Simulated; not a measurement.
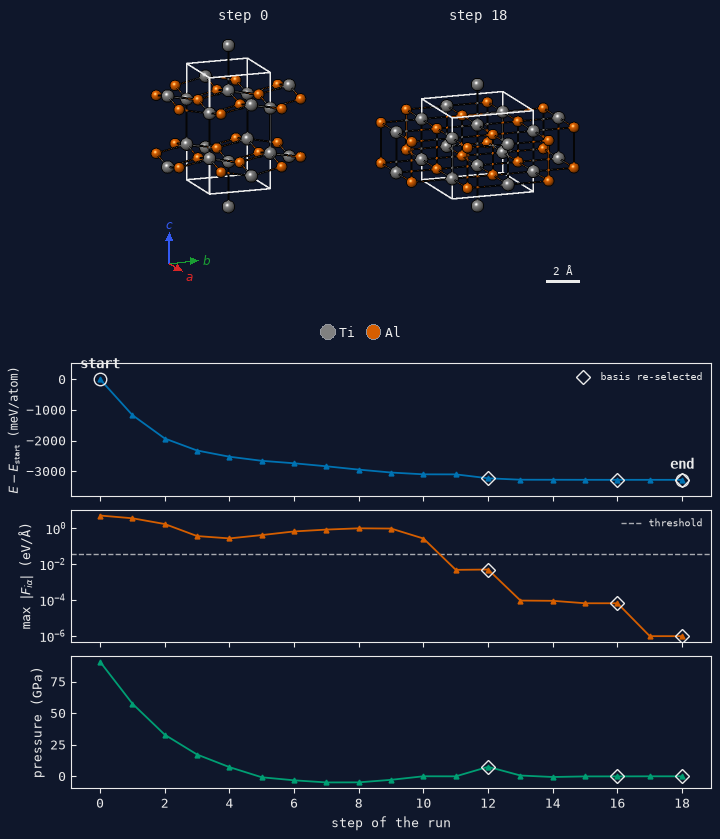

First and last geometry of a relaxation of a crystal of TiAl (a generated structure, set up in I4/mmm) (coarse preliminary run), with the history of the run. Style: ball-and-stick. Shown: the conventional cell (2 times the calculation's cell), slightly off an axis. Lengths and directions refer to the drawn axes.

All numbers below come from DFT PBE, scalar-relativistic, plane waves, PAW.

Input
```yaml
crystal:
  lattice:
    - [-2.0194139, 2.0194139, 3.72003967]
    - [2.0194139, -2.0194139, 3.72003967]
    - [2.0194139, 2.0194139, -3.72003967]
  atoms:
    - { symbol: Ti, position: [0.69398379, 0.69398379, 0.0] }
    - { symbol: Ti, position: [0.30601621, 0.30601621, 0.0] }
    - { symbol: Al, position: [0.75, 0.25, 0.5] }
    - { symbol: Al, position: [0.25, 0.75, 0.5] }
basis:
  ecutwfc: 420
kpoints:
  mp_grid: { grid: [6, 6, 6] }
hamiltonian:
  xc: pbe
scf:
  occupations: { method: gaussian, width: 0.1 }
  lower_state_search: "off"
output:
  forces: true
  stress: true
  eigenvalues: true
relax:
  adjacent_minimum: "off"
  f_tol: 0.04
  max_steps: 70
  cell: { stress_tol: 0.4 }
```

Command:
```bash
dft run input.yaml --threads 1 --pin off --max-ram 2560MiB --backend cpu --events-out ev --progress --plain --runs-dir out
```

Read the history and describe the run.

Answer. It converged. The largest moves relative to the cell, 0.29 Å, are those of Ti1 and Ti2. Ti1 goes along +c. Al stays in place. The volume changes by +24.4 %, with a = b 4.039 → 5.396 Å (+33.6 %), c 7.440 → 5.184 Å (−30.3 %). Near-neighbour distances that change, for instance: Ti1–Ti2 4.554 → 2.592 Å, Al3–Al4 3.720 → 2.592 Å, Ti1–Ti2 (another image) 2.975 → 3.816 Å, Ti1–Al3 2.062 → 2.698 Å. New near contacts form: Al3–Al4 (3.72 → 2.59 Å), Ti1–Ti2 (4.55 → 2.59 Å). Bond angles that change, for instance: Al3–Ti1–Al3 156.7° → 180.0°, Ti1–Al3–Ti1 156.7° → 180.0°, Ti2–Ti1–Al3 101.7° → 90.0°. The space group (tolerance 0.01 Å) goes from I4/mmm (No. 139) to P4/mmm (No. 123). Over 15 accepted moves (18 points after the start) the energy falls by 3281 meV per atom. The largest force component goes from 5.2 to under 0.0001 eV/Å. Pressure: 90.67 GPa at the start and −0.04 GPa at the end. The SCF was repeated 3 times at an unchanged geometry on a basis and grid sized afresh for the cell, which shifted the energy by 128 meV per atom at most. Cost: 70 s on 1 thread of Intel(R) Xeon(R) Processor @ 2.70GHz, on a shared host, peak memory 0.39 GiB.
